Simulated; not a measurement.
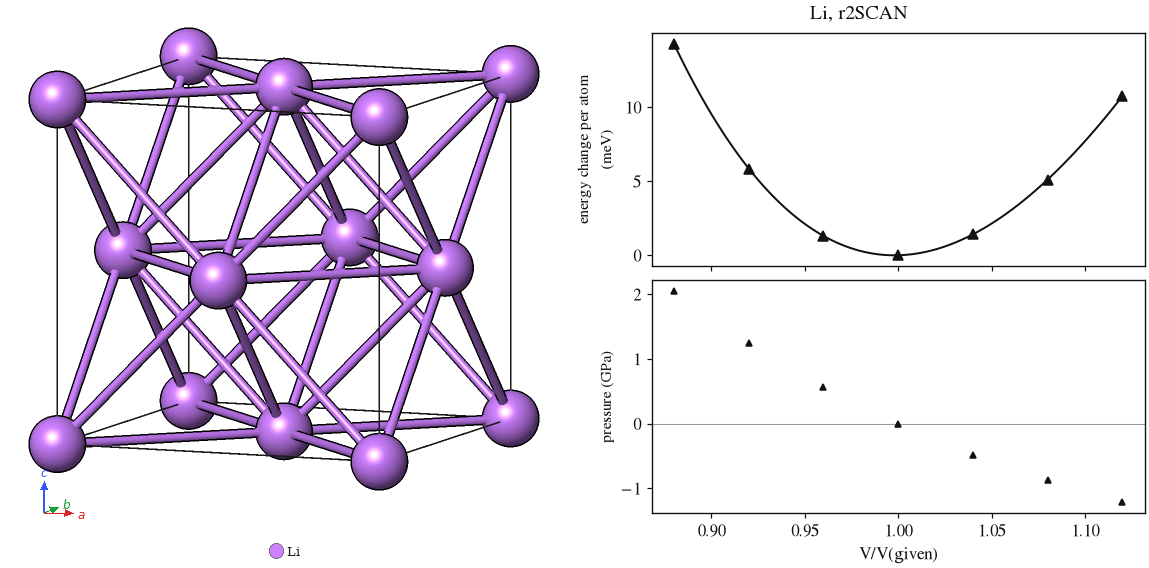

**Figure.** Energy change per atom and pressure against V/V(given) for Li, space group Fm-3m (No. 225). The conventional cell is drawn beside the plot.

V(given) is 20.98 Å³/atom.

A third-order Birch–Murnaghan fit gives V0 = 20.94 Å³/atom, B0 = 13 GPa and B′ = 3.3. The energy change per atom is 14.27 meV at V/V(given) 0.88 and 10.74 meV at 1.12; the lowest computed point is at V/V(given) 1.00 (0.00 meV), in a single well. The pressure falls from 2.05 GPa at V/V(given) 0.88 to −1.22 GPa at 1.12, and changes sign near 1.00.

Calculation: plane-wave DFT, scalar-relativistic PAW made under PBE with cores redone for the functional, no dispersion; the given relaxed cell is scaled uniformly, energy at zero smearing counts from the unscaled cell, pressure at the given Fermi-Dirac smearing is positive in compression. Level: r2SCAN, no spin polarisation.

- wave cutoff: 500 eV
- smearing width: 0.1 eV
- k mesh: 14×14×14

Structure:
```
Li
1.0
     0.00000    2.18899    2.18899
     2.18899    0.00000    2.18899
     2.18899    2.18899    0.00000
Li
1
Direct
  0.00000 0.00000 0.00000
```

Time and hardware: 7 timed runs behind this (r2SCAN equation of state) took 2.2 to 3.6 s of wall time each (median 2.9 s), on one thread of Intel Xeon Platinum 8259CL (Skylake/Cascade Lake). The hosts were shared with other jobs. The program was a development build.
